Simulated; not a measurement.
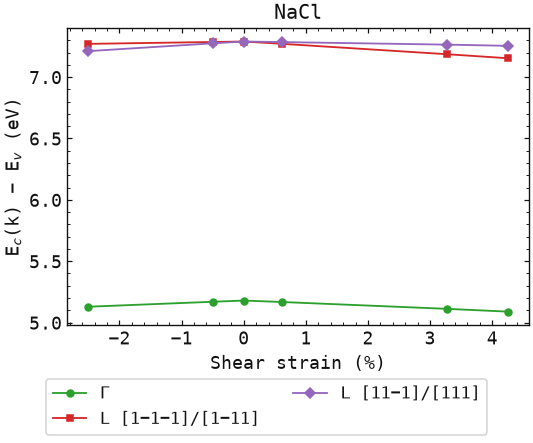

Lowest conduction level at each named k point, counted from the valence-band top at Γ.

System: rocksalt NaCl, space group Fm-3m, 2 atoms in the primitive cell, relaxed with r2SCAN; unstrained, cubic a = 5.605 Å. The cell is sheared in the xy plane (engineering strain); symmetry fixes the atoms. Points keep the names of the unstrained cell; those that the strain makes unlike carry their directions on the cubic axes x, y, z. PBE, built-in PAW set, no spin polarisation, no spin-orbit coupling, 8×8×8 k mesh, 420 eV cutoff.

Question: How does the strain split the L points of the conduction band?

Answer: Unstrained, the L points are equivalent. At +4.25 % the lowest conduction level is 7.15 eV at L [1−1−1]/[1−11] and 7.25 eV at L [11−1]/[111] above the valence top, a splitting of 0.10 eV, or 24 meV for each 1 % of strain on average.

Question: Which of these conduction levels is lowest, and does that change?

Answer: The lowest is the one at Γ, over the whole range, so among these points the gap stays direct.

The values:
| strain | Γ (eV) | L [1−1−1]/[1−11] (eV) | L [11−1]/[111] (eV) |
| --- | --- | --- | --- |
| −2.5 % | 5.13 | 7.27 | 7.21 |
| −0.5 % | 5.17 | 7.29 | 7.27 |
| 0 % | 5.18 | 7.29 | 7.29 |
| +0.61 % | 5.17 | 7.27 | 7.28 |
| +3.27 % | 5.11 | 7.19 | 7.26 |
| +4.25 % | 5.09 | 7.15 | 7.25 |

The strain splits the threefold valence top at Γ, and levels count from its highest part. LDA, GGA and most meta-GGA functionals understate gaps.

Timing: 6 timed runs behind this (PBE single point; inputs of 2 atoms) took 0.78 to 2.5 s of wall time each (median 1.1 s), on 2 to 4 threads of Arm Neoverse V1 (where recorded). Launch command of the longest: `dft run input.yaml --threads 2 --pin off --max-ram 2211MiB --backend cpu --events-out ev --progress --plain --runs-dir out`. Some hosts were shared, and the program was a development build.
